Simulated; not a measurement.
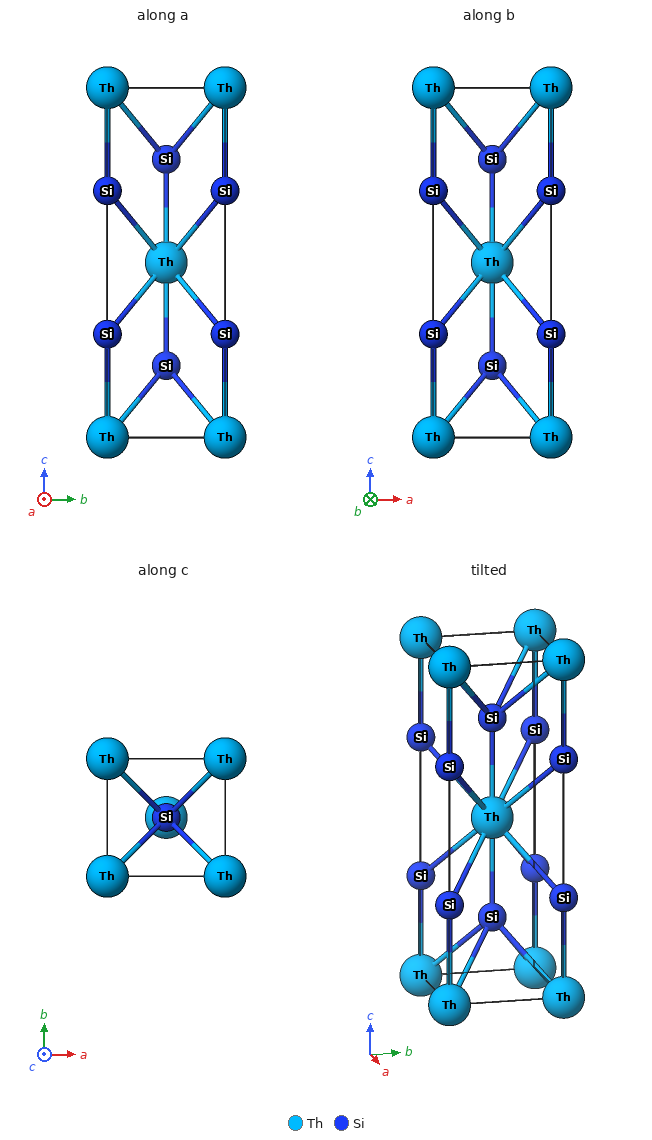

Figure: ball-and-stick view along the a axis, along the b axis, along the c axis and slightly off an axis. Lines trace the edges of the conventional unit cell.

Lattice parameters: a = 3.5289 Å, b = 3.5289 Å, c = 10.4889 Å, α = 90.000°, β = 90.000°, γ = 90.000°.

Q: Set out the cell and atoms as a CIF with its space group and independent sites, with free fractional coordinates to two decimals.

A:
```cif
data_structure
_symmetry_space_group_name_H-M 'I 4/m m m'
_symmetry_Int_Tables_number 139
_cell_length_a 3.5289
_cell_length_b 3.5289
_cell_length_c 10.4889
_cell_angle_alpha 90.000
_cell_angle_beta 90.000
_cell_angle_gamma 90.000
_cell_volume 130.62
loop_
_atom_site_label
_atom_site_type_symbol
_atom_site_symmetry_multiplicity
_atom_site_Wyckoff_symbol
_atom_site_fract_x
_atom_site_fract_y
_atom_site_fract_z
_atom_site_occupancy
Th1 Th 2 a 0.00 0.00 0.00 1
Si1 Si 4 e 0.00 0.00 0.29 1
```

The structure comes from a structure type filled with these elements by a generator (whether the compound takes this form wasn't checked). It was relaxed with DFT PBE, scalar-relativistic, plane waves, PAW under a constraint or pressure on the cell, so some stress remains.

At this level of theory the cell isn't at rest (stretched, at -5 GPa), so its distances can differ from those at equilibrium, the more so the softer the solid.

The PBE fixed-volume relaxation behind this (3 atoms in its input) needed 32 s of wall time on 2 threads (processor not recorded). Launch command: `dft run input.yaml --threads 2 --pin off --max-ram 2662MiB --backend cpu --events-out ev --progress --plain --runs-dir out`. The program was a development build.
